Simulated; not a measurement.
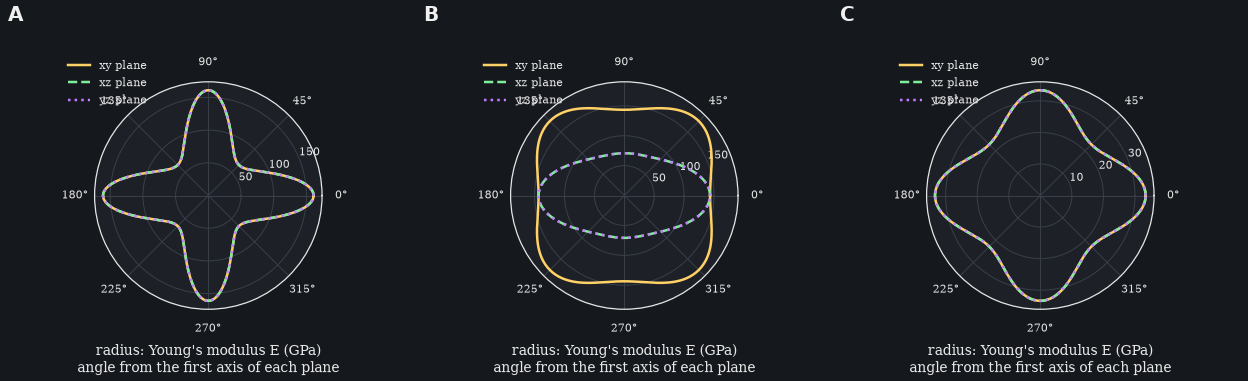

Each panel shows the Young's modulus as a function of direction in the xy, xz and yz planes for one of these solids: RaBr₂, Fm-3m (No. 225), 41.2 Å³/atom; ThNCl, P4/nmm (No. 129), 19.5 Å³/atom; ThS₂, Fm-3m (No. 225), 24.8 Å³/atom.

Computed with an electronic-structure code: plane-wave density functional theory, PAW datasets, Gaussian smearing 0.05 eV: elastic constants from the stress of strained cells with relaxed atoms, Voigt order in the Cartesian frame of the cell vectors, engineering shear strains. Level: r2SCAN, no spin polarisation.

Question: Match the panels to the solids.

Answer: A is ThS₂ (E along x, y, z: 161, 161, 161 GPa); B is ThNCl (E along x, y, z: 143, 143, 70.8 GPa); C is RaBr₂ (E along x, y, z: 33.4, 33.4, 33.4 GPa).

Time and hardware: 3 timed runs behind this (r2SCAN elastic-constant; inputs of 3 to 6 atoms) took 78 s to 2.6 min of wall time each, on 4 to 8 threads (processor not recorded). The program was a development build.
